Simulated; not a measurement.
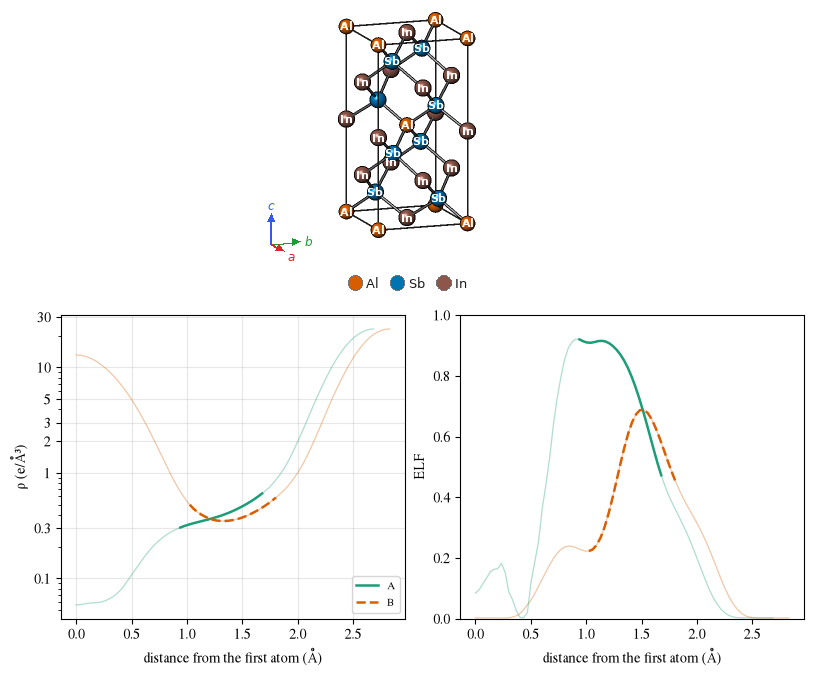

Figure. AlIn₃Sb₄. Valence charge density (pseudo) and ELF along straight lines between neighbouring atoms. Thin, pale parts lie inside the atomic spheres. The structure is drawn too.

Space group I-42m; started from the ordered alloy on zincblende lattice prototype, which need not be the ambient phase.

The calculation used an electronic-structure code, DFT, r2SCAN, plane waves, PAW.

Core electrons are frozen (PAW), and the valence fields are smoothed inside the atomic spheres.

**Which curve belongs to which contact (Al–Sb and In–Sb)? The first atom named is at distance zero.**

Curve A: Al–Sb (2.69 Å): ρ is about 0.41 e/Å³ halfway; the ELF is about 0.85 at the midpoint. Curve B: In–Sb (2.83 Å): ρ is about 0.36 e/Å³ halfway; the ELF peaks at about 0.70 between the atoms.

Time and hardware: the r2SCAN relaxation behind this (8 atoms in its input) needed 2.9 min (wall time) on 2 threads of AMD EPYC 7R13 (Zen 3), with a peak memory of 1.8 GiB. The host was shared with other jobs. The program was a development build.
